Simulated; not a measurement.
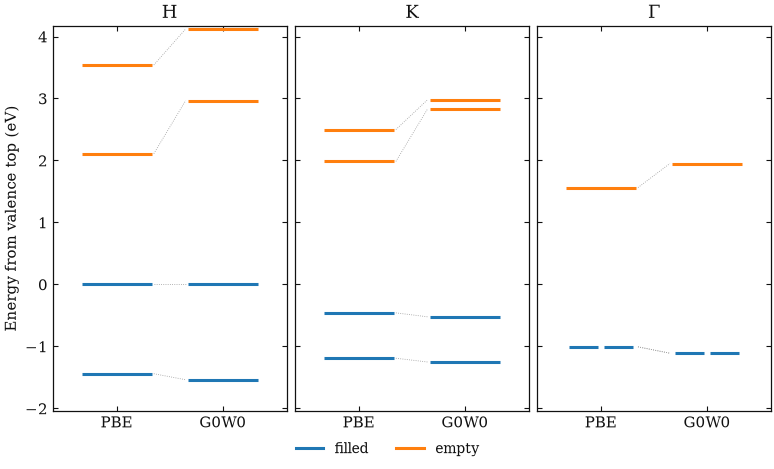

Levels at H, K and Γ in PBE and in G0W0, each set counted from its own valence top. Degenerate partners of corrected states are drawn at the same energy.

System: SrHfN$_{2}$, space group P3m1, 4 atoms in the cell, relaxed with r2SCAN; a = 3.683 Å, c = 6.212 Å (hexagonal axes). Starting point: PBE, built-in PAW set, no spin polarisation, no spin-orbit coupling, 6×6×2 k mesh, 420 eV cutoff, fixed occupations. Many-body step: G0W0 with empty bands 118, screening cutoff 80 eV and frequency treatment contour deformation.

**What does G0W0 do to the gap?**

Over the k points that were corrected, the smallest gap goes from 1.56 eV in PBE (H to Γ) to 1.95 eV in G0W0 (H to Γ), a change of +0.39 eV (+25 %).

**Is the correction a rigid shift of the empty levels?**

Counted from the valence top, the lowest empty level moves by +0.86 eV at H, +0.85 eV at K and +0.39 eV at Γ; over the 13 points that were corrected the shifts run from +0.39 to +0.86 eV: a spread of 0.47 eV on a mean of 0.61 eV, so one scissor shift doesn't describe this level. Only two empty levels a point were corrected, so a higher one could drop under them. The top filled level also moves against the valence top, by −0.12 eV at (0.17, 0.17, 0.00).

**What are the quasiparticle weights at the band edges?**

The quasiparticle weight (renormalisation factor) lies between 0.72 and 0.80 for the top filled and first empty levels.

| k point | PBE direct gap (eV) | G0W0 direct gap (eV) |
| --- | --- | --- |
| H | 2.11 | 2.97 |
| K | 2.44 | 3.36 |
| Γ | 2.57 | 3.06 |

The k mesh is coarse (spacing up to 0.51 Å⁻¹), so the values aren't converged. Spin-orbit coupling is left out, which matters for Hf. The cell was built by a generator and needn't be a form met in nature. Bands, cutoffs and mesh are finite, so these values aren't at the basis limit.

The run behind this (4 atoms in its input) took 65 s of wall time on 2 threads of Arm Neoverse V2, with a peak memory of 0.52 GiB. Launch command: `dft run input.yaml --threads 2 --pin off --max-ram 3686MiB --backend cpu --events-out ev --progress --plain --runs-dir out`. The host was shared, so the time is rough. The program was a development build.
